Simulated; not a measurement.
System: SnSe₂.

Calculation: relaxed lattice of one prototype by several density functionals, zero stress, symmetry kept, spin-unpolarised plane waves.

| setting | value |
| --- | --- |
| prototype | rutile |
| atoms in cell | 6 |
| periodic directions | 3 |

What does the calculation give for the volume per atom by functional? The cases: PBEsol; r2SCAN; LDA; PBE.

The least value, 26.673 Å³, is that of LDA, and the largest, 28.935 Å³, that of PBE.

```csv
functional,volume per atom (Å³),lattice constant a (Å),lattice constant c (Å)
PBEsol,27.410,6.424,3.985
r2SCAN,27.865,6.502,3.954
LDA,26.673,6.353,3.966
PBE,28.935,6.578,4.013
```

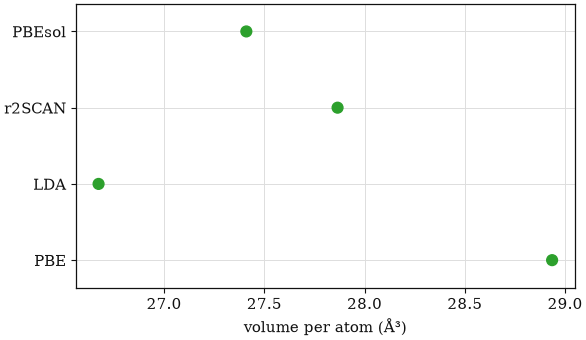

Cost: 4 timed runs behind this (inputs of 6 atoms) took 33 to 62 s of wall time each, on 2 threads (processor not recorded). The program was a development build.
